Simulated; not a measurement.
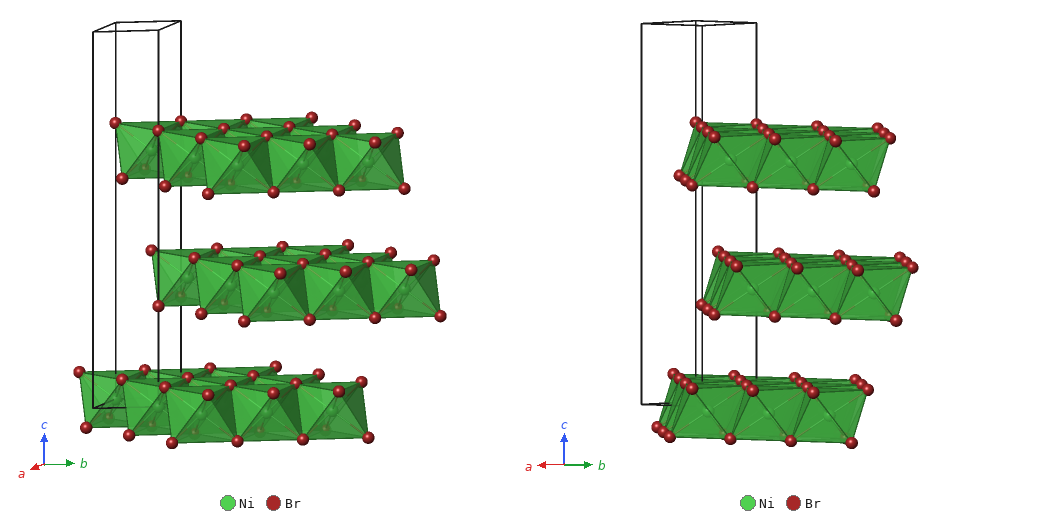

Polyhedra are drawn about Ni (bonds: Br–Ni below 2.9 Å); other atoms are plain spheres. Two views of the same piece.

NiBr₂ (space group R-3m, No. 166): coordinates from a relaxation with DFT, PAW plane waves, pbe, spin-orbit; the starting structure was generated, so it need not be a known form of this composition.

Q: What figure surrounds each Ni atom, and what does it share with the other drawn polyhedra?

A: Ni: NiBr6 octahedron, sharing edges with six neighbours.

Q: How do these polyhedra hang together as a whole?

A: They form layers of edge-sharing octahedra parallel to (001).

Q: How far apart are the centres of linked polyhedra?

A: Centre to centre across a shared edge: 3.69 Å.

Cost: the run behind this (3 atoms in its input) took 11 min of wall time on 2 threads of Arm Neoverse V1, with a peak memory of 0.78 GiB. The host was shared, and the program was a development build.
